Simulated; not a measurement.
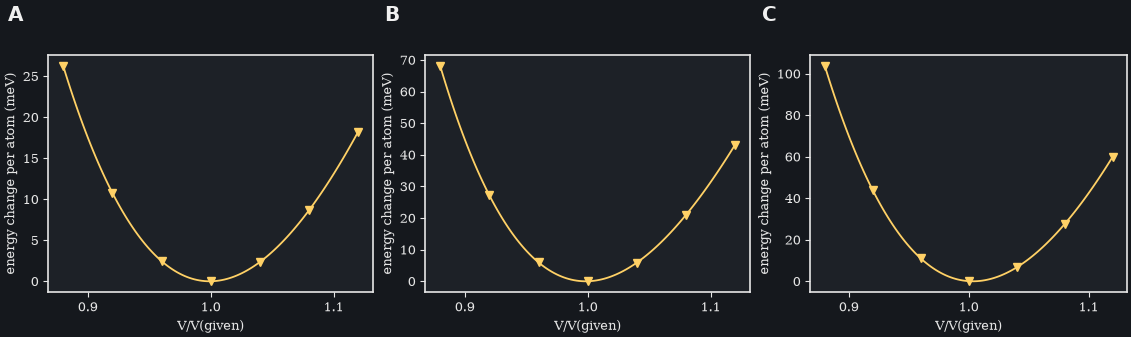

Each panel shows the energy change per atom against V/V(given) for one of these solids: Mg, Fd-3m (No. 227), 37.5 Å³/atom; Si, Pm-3m (No. 221), 15.6 Å³/atom; Tl, Fm-3m (No. 225), 27.1 Å³/atom.

Computed with an electronic-structure code: plane-wave DFT, scalar-relativistic PAW made under PBE with cores redone for the functional, no dispersion; the given relaxed cell is scaled uniformly, energy at zero smearing counts from the unscaled cell, pressure at the given Fermi-Dirac smearing is positive in compression. Level: LDA, no spin polarisation.

> Match the panels to the solids.

A is Mg (energy change per atom from 0.00 meV to 26.25 meV, V0 37.45 Å³/atom, B0 12.9 GPa); B is Tl (energy change per atom from 0.00 meV to 68.12 meV, V0 27.08 Å³/atom, B0 43.9 GPa); C is Si (energy change per atom from 0 meV to 104 meV, V0 15.67 Å³/atom, B0 111 GPa).

Timing: 21 timed runs behind this took 0.54 to 1.1 s of wall time each (median 0.81 s), on 2 threads of Arm Neoverse V1 or Intel Xeon Platinum 8559C (Emerald Rapids), where recorded. Some hosts were shared with other jobs. The program was a development build.
